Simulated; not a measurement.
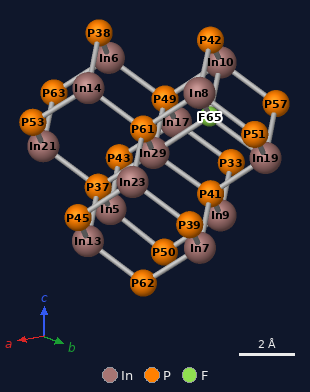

Starting structure of a defect cell of composition In$_{32}$P$_{32}$F (cell charge −1). Style: ball-and-stick. Shown: the atoms within 5.0 Å of the atom that moves most (axes of the cell of the calculation (origin shifted)), from a free direction.

Method: DFT, PBEsol, PAW, plane waves.

Set-up: plane-wave cutoff 420 eV; k-point mesh 1 × 1 × 1; mesh shifted by (0.25, 0.25, 0.25); no spin polarisation; atoms relaxed in a fixed cell; force threshold 0.03 eV/Å; at most 80 steps.

```
In P F
1.0
    11.75602    0.00000    0.00000
     0.00000   11.75602    0.00000
     0.00000    0.00000   11.75602
In P F
32 32 1
Direct
  0.00100 0.00191 0.99828
  0.99835 0.99950 0.50165
  0.00002 0.50042 0.00385
  0.00085 0.49871 0.49944
  0.49625 0.00163 0.00522
  0.50233 0.00174 0.49754
  0.49933 0.50168 0.99881
  0.49977 0.49978 0.50131
  0.24996 0.25023 0.00418
  0.24835 0.24865 0.50019
  0.25048 0.75193 0.00141
  0.25166 0.75180 0.50277
  0.74941 0.24809 0.00066
  0.74908 0.25045 0.49788
  0.75226 0.75246 0.99894
  0.75143 0.74861 0.49942
  0.24971 0.00348 0.24849
  0.24892 0.99979 0.75379
  0.25045 0.50019 0.24987
  0.25320 0.50170 0.74751
  0.74826 0.99938 0.24987
  0.74890 0.00063 0.75497
  0.75009 0.49649 0.25169
  0.74900 0.50271 0.74920
  0.99851 0.25122 0.24978
  0.00003 0.24966 0.74913
  0.99952 0.74983 0.24965
  0.99815 0.74958 0.74901
  0.50205 0.24804 0.24705
  0.49882 0.24836 0.74894
  0.50176 0.74744 0.25108
  0.49896 0.74820 0.74768
  0.12353 0.12478 0.12539
  0.12601 0.12862 0.62547
  0.12682 0.62460 0.12495
  0.12270 0.62672 0.62306
  0.62678 0.12509 0.12691
  0.62159 0.12260 0.62660
  0.62433 0.62838 0.12397
  0.62454 0.62273 0.62406
  0.37132 0.37325 0.12306
  0.37309 0.37537 0.62266
  0.37596 0.87437 0.12269
  0.37706 0.87548 0.62687
  0.87391 0.37590 0.12759
  0.87322 0.37723 0.62791
  0.87661 0.87662 0.12352
  0.87296 0.87696 0.62145
  0.37501 0.12617 0.37293
  0.37576 0.12358 0.87517
  0.37600 0.62457 0.37621
  0.37584 0.62478 0.86987
  0.87190 0.12233 0.37659
  0.87319 0.12545 0.87302
  0.87474 0.62660 0.37882
  0.87611 0.62313 0.87669
  0.12532 0.37532 0.37667
  0.12584 0.37553 0.87815
  0.12475 0.87576 0.37529
  0.12589 0.87510 0.87622
  0.62699 0.37563 0.37522
  0.62782 0.37707 0.87559
  0.62523 0.87808 0.37426
  0.62313 0.87283 0.87701
  0.37640 0.37431 0.37503
```

Q: What does the optimiser find from here?

A: Over 3 geometry steps the energy falls by 0.764 eV per cell of the calculation. The largest force component goes from 0.88 to 0.013 eV/Å. In29 moves most: 0.17 Å along [−1 1 1]. Largest moves by element: In 0.17 Å, P 0.11 Å, F 0.02 Å. The lattice vectors keep their values. Near-neighbour distances that change, for instance: In8–F65 2.546 → 2.392 Å, In29–F65 2.579 → 2.428 Å, In19–F65 2.559 → 2.419 Å, In10–F65 2.572 → 2.435 Å. Bond angles that change, for instance: In10–P49–In29 111.4° → 101.8°, In8–P61–In29 109.6° → 101.1°, P37–In29–P41 111.1° → 105.5°.

The end point in the same view:

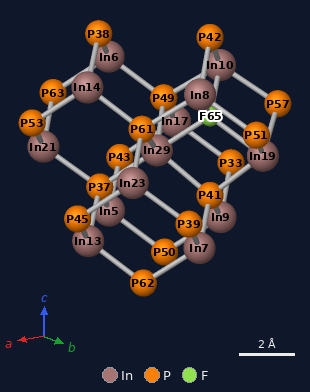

Limits of the set-up: the cell is charged, on a uniform background, and energies carry no finite-size correction.

Cost: the PBEsol relaxation behind this (65 atoms in its input) took 6.7 s of wall time on one NVIDIA GB300 GPU, with 8 threads of Arm Neoverse V2. Launch command: `dft run in.yaml --threads 8 --pin off --max-ram 118750MiB --runs-dir r --events-out ev --progress --plain --backend cuda --devices 0,`. The host was shared, and the program was a development build.
